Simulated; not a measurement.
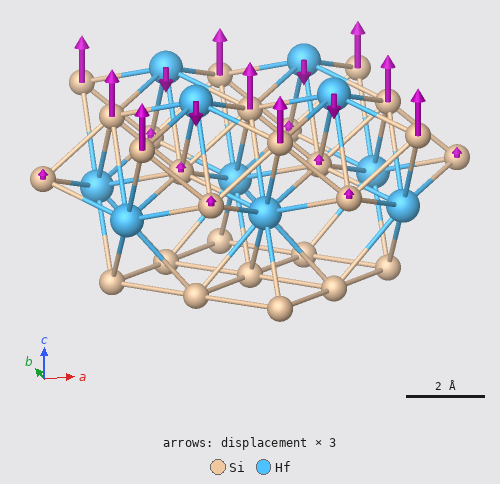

A relaxation of a slab of composition HfSi2 (cut from the Cmcm phase). The starting structure is drawn; purple arrows show the displacements, 3 times their true length.

The picture is a ball-and-stick view of the atoms within 5.8 Å of the atom that moves most (axes of the 2 × 2 repeat of the cell, outlined in the plane, without the vacuum), seen slightly off an axis.

The slab is the (0 1 0) face of HfSi2.

Method: DFT PBE, scalar-relativistic, plane waves, PAW. (plane-wave cutoff 420 eV; k-point mesh 10 × 10 × 1; occupations gaussian; smearing width 0.1 eV; no spin polarisation; dipole correction; atoms relaxed in a fixed cell; force threshold 0.02 eV/Å; at most 60 steps)

Question: What happened in the run?

Answer: A Si atom moves most relative to the structure's centre: 0.42 Å along the normal (+c). Largest moves by element: Si 0.42 Å, Hf 0.23 Å. The lattice vectors keep their values. Among the contacts that change: Hf–Si 2.970 → 3.325 Å, Hf–Si 2.970 → 2.727 Å, Si–Si 2.419 → 2.645 Å, Hf–Hf 3.581 → 3.404 Å. Among the angles between lasting bonds that change: Si–Hf–Si 147.9° → 175.5°, Si–Hf–Si 101.9° → 116.7°, Si–Hf–Si 76.6° → 84.9°. After 8 geometry steps the energy has fallen by 0.357 eV per cell of the calculation. Largest force component: 1.3 eV/Å at the start, 0.0015 eV/Å at the end. Cost: 11 min on 2 threads of Arm Neoverse V2 (shared host), peak memory 1.1 GiB.
